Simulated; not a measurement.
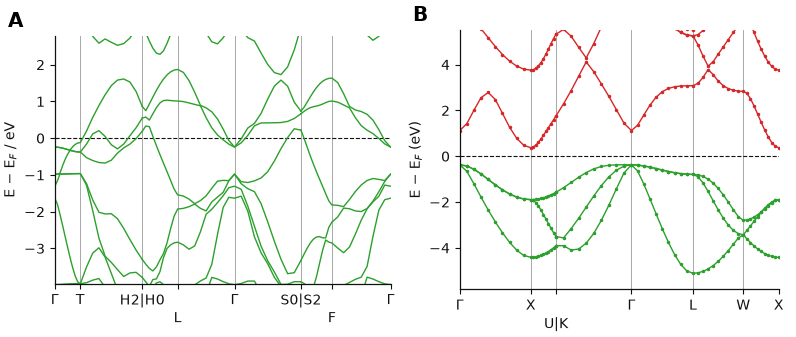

Two computed band structures (energies from the Fermi level, put mid-gap where there is a gap).

### Match each plot to its system.
1. MoS₂, space group R-3m, 3 atoms in the cell, CdCl2 (3R octahedral) bulk type; PBE, the program
2. Mg₂C, space group Fm-3m, 3 atoms in the cell, antifluorite type; PBE, the program

A is 1 (MoS₂: metal, path Γ–T–H2|H0–L–Γ–S0|S2–F–Γ); B is 2 (Mg₂C: gap 0.7 eV, path Γ–X–U|K–Γ–L–W–X).

Cost: of two timed runs behind this (PBE band structure; inputs of 3 atoms), the shorter took 1.1 s of wall time and the longer 3.5 s, on 2 threads (processor not recorded). The program was a development build.
